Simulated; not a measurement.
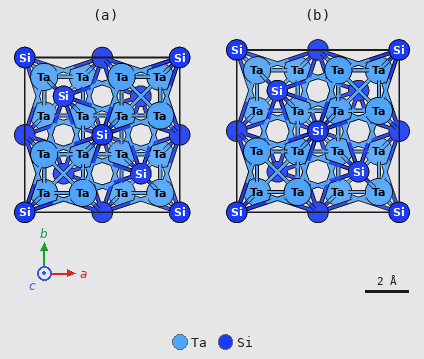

The structure of crystalline Ta₂Si (built on the cubic Laves (C15)_227 type) (coarse preliminary run) before (left) and after (right) a relaxation, at one scale.

A ball-and-stick model of the conventional cell (4 times the calculation's cell), seen along the c axis. Lengths and directions refer to the drawn axes.

Case: cubic Laves (C15) type (Fd-3m, No. 227).

Computed with DFT PBE, scalar-relativistic, plane waves, PAW. Set-up: plane-wave cutoff 420 eV; k-point mesh 4 × 4 × 4; occupations gaussian; smearing width 0.1 eV; no spin polarisation; cell and atoms relaxed; force threshold 0.04 eV/Å; at most 70 steps.

**What changed between the two?**

No atom moves by more than 0.005 Å relative to the cell. Cell: a = b = c 7.288 → 7.643 Å (+4.9 %). Volume +15.3 %. Among the contacts that change: Si–Ta 3.021 → 3.169 Å, Ta–Ta 2.577 → 2.702 Å. The space group stays Fd-3m (No. 227). The energy falls by 183 meV per atom in 1 accepted move (2 points after the start). All forces vanish by symmetry, so only the cell relaxes. Pressure: 26.41 GPa at the start and 0.36 GPa at the end. The SCF was repeated once at an unchanged geometry on a basis and grid sized afresh for the cell, which shifted the energy by 1.4 meV per atom at most. The run took 7.8 s on 1 thread of Arm Neoverse V1 (shared host), peak memory 0.37 GiB.
